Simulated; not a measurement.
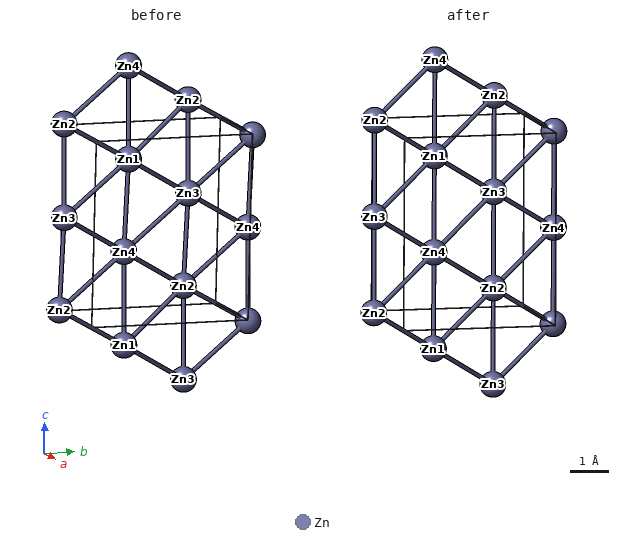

The structure of crystalline Zn (built on the random type) before (left) and after (right) a relaxation, at one scale.

The picture is a ball-and-stick view of the cell of the calculation, seen slightly off an axis.

Case: random cell without symmetry.

Level of theory: DFT PBE, scalar-relativistic, plane waves, PAW. (plane-wave cutoff 420 eV; k-point mesh 16 × 12 × 10; occupations gaussian; smearing width 0.1 eV; no spin polarisation; cell and atoms relaxed; force threshold 0.01 eV/Å; at most 80 steps)

Describe what moved and what it gained.

The largest moves relative to the cell, 0.071 Å, are those of Zn1 and Zn2. Zn1 goes along [−3 −1 0]. The volume changes by −1.4 %, with a 3.058 → 3.013 Å (−1.5 %), b 4.171 → 4.048 Å (−3.0 %), c 5.083 → 5.228 Å (+2.9 %), α 87.0° → 88.8°, β 85.0° → 88.6°, γ 79.1° → 78.5°. Among the contacts that change: Zn1–Zn4 2.544 → 2.614 Å, Zn1–Zn3 2.680 → 2.618 Å, Zn1–Zn2 2.669 → 2.617 Å, Zn1–Zn3 (another image) 2.650 → 2.621 Å. Among the angles between lasting bonds that change: Zn2–Zn1–Zn3 175.7° → 179.8°, Zn2–Zn1–Zn3 56.9° → 59.9°, Zn2–Zn1–Zn2 122.8° → 120.1°. The space group, which depends on the tolerance, stays P-1 (No. 2). Over 6 accepted moves (7 points after the start) the energy falls by 13.2 meV per atom. The largest force component goes from 0.0096 to 0.00065 eV/Å. Pressure: −0.16 GPa at the start and 0.00 GPa at the end. At 1 point the geometry stayed and the basis and grid were re-selected for the new cell (energy shift of 0.2 meV per atom at most each time).

Timing: the PBE cell relaxation behind this (4 atoms in its input) took 3.7 min on 4 threads (processor not recorded). The program was a development build.
